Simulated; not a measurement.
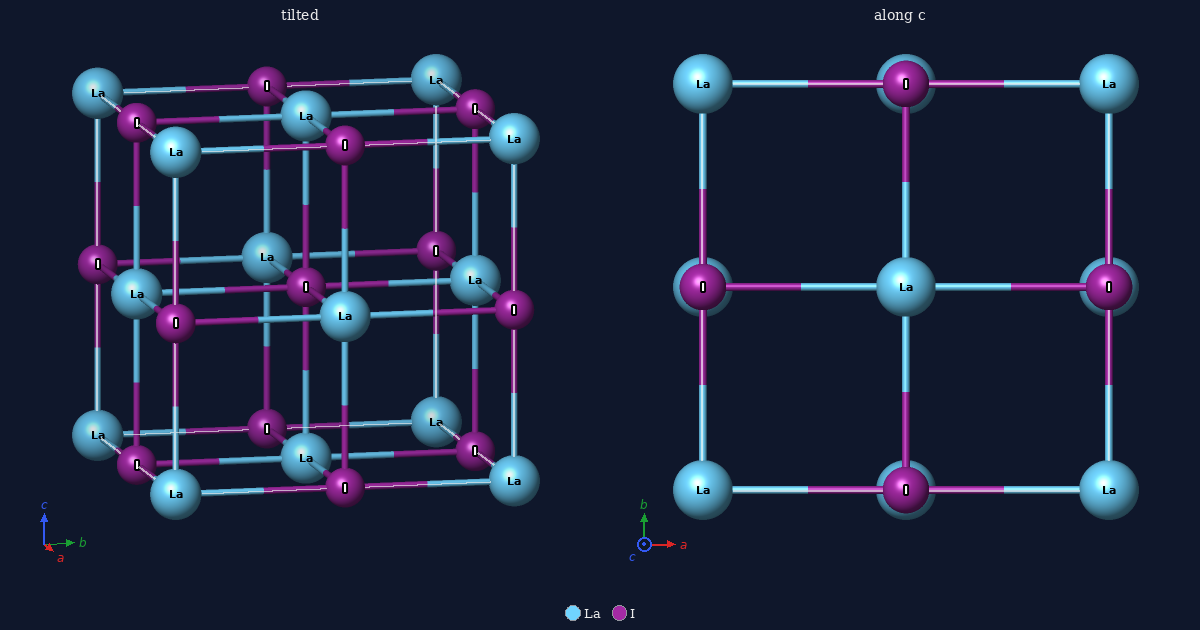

Structure drawing (ball-and-stick), viewed slightly off an axis and along the c axis. The lines enclose the conventional unit cell; boundary atoms appear with their images. Cell: a = 6.66 Å, b = 6.66 Å, c = 6.66 Å, α = 90.00°, β = 90.00°, γ = 90.00°.

The picture shows a generated cell, made by putting these elements into a known structure type (the compound may or may not exist in this form); the geometry isn't optimised. It was run through an electronic-structure code as a DFT input.

Question: Notes on the structure:

Answer: The structure is one of LaI. The lattice is face-centred cubic and the space group Fm-3m (No. 225). This arrangement goes by the name rock salt (NaCl type). With Z = 4, the cell contains 4 La, 4 I. La sits among six I in an octahedral arrangement at about 3.3 Å. Each I atom has six La in an octahedral arrangement at about 3.3 Å around it. The bonds build a three-dimensional framework.

The numbers come from an electronic-structure code, DFT, PAW plane waves, PBE, spin-orbit, using plane waves up to 420 eV, k-points about 0.18 Å⁻¹ apart, Fermi-Dirac smearing of 0.1 eV, no moments seeded, so the run stays non-magnetic, spinor wavefunctions.

Question: What is the electronic character?

Answer: No gap: in this calculation bands cross the Fermi level.

Question: Predict the Bader charges.

Answer: La +1.18 e; I -1.18 e.

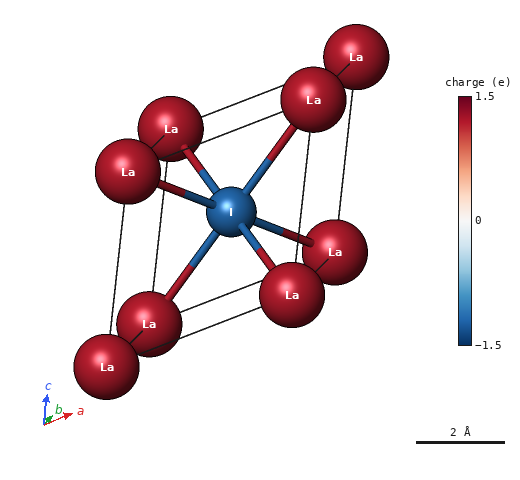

The atoms coloured by those charges. The run's cell of 2 atoms is drawn, so axes and origin can differ from the first picture.

Question: Is the structure in equilibrium?

Answer: No. All forces vanish to within 0.01 eV/Å. The pressure is -3.0 GPa, so the cell would contract.

Time and hardware: the run behind this (2 atoms in its input) needed 37 s of wall time on 2 threads (processor not recorded). The program was a development build.
